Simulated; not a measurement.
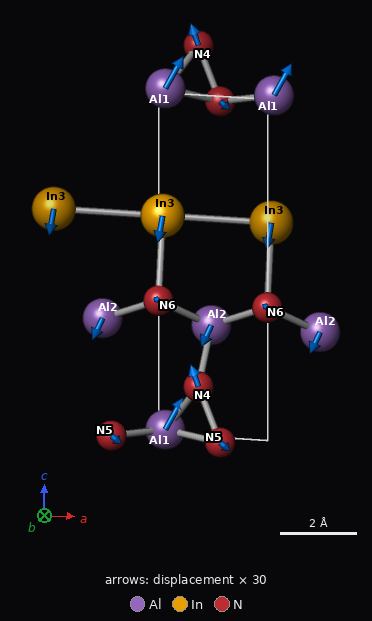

This is a relaxation of a crystal of Al₂InN₃ (built on the Y2Cu3Si-25 type type). The starting structure is drawn; blue arrows show the displacements (the part carried along by the change of the cell is left out), 30 times their true length.

A ball-and-stick model of the cell of the calculation, seen along the b axis.

Computed with DFT, r2SCAN+rVV10, plane waves, PAW. (plane-wave cutoff 500 eV; k-point mesh 8 × 8 × 4; occupations fermi dirac; smearing width 0.03 eV; no spin polarisation; cell and atoms relaxed; force threshold 0.01 eV/Å; at most 120 steps)

**What happened in the run?**

The energy falls by 2.3 meV per atom in 5 accepted moves (6 points after the start). Largest force component: 0.32 eV/Å at the start, 0.0092 eV/Å at the end. The pressure goes from −0.79 to −0.01 GPa. The SCF was repeated once at an unchanged geometry on a basis and grid sized afresh for the cell, which shifted the energy by less than 0.05 meV per atom at most. The atom that moves furthest relative to the cell is Al1 (0.033 Å along [2 0 1]). Largest moves by element: Al 0.033 Å, In 0.024 Å, N 0.021 Å. The drawn cell changes at constant volume: a 2.879 → 2.876 Å (−0.1 %), b 2.717 → 2.708 Å (−0.3 %), c 9.014 → 9.049 Å (+0.4 %). Near-neighbour distances that change, for instance: N4–N5 1.582 → 1.619 Å, Al2–N4 2.146 → 2.118 Å, In3–N6 2.244 → 2.226 Å, Al1–N4 1.975 → 1.959 Å. Bond angles that change, for instance: N5–Al1–N5 165.6° → 163.5°, Al1–N5–Al1 165.6° → 163.5°. The space group stays Pm (No. 6).

Timing: the r2SCAN+rVV10 relaxation behind this (6 atoms in its input) took 1.7 min (wall time) on 2 threads of AMD EPYC 7R13 (Zen 3), with a peak memory of 0.82 GiB. Launch command: `dft run input.yaml --threads 2 --pin off --max-ram 20275MiB --backend cpu --events-out ev --progress --plain --runs-dir out`. The host was shared, and the program was a development build.
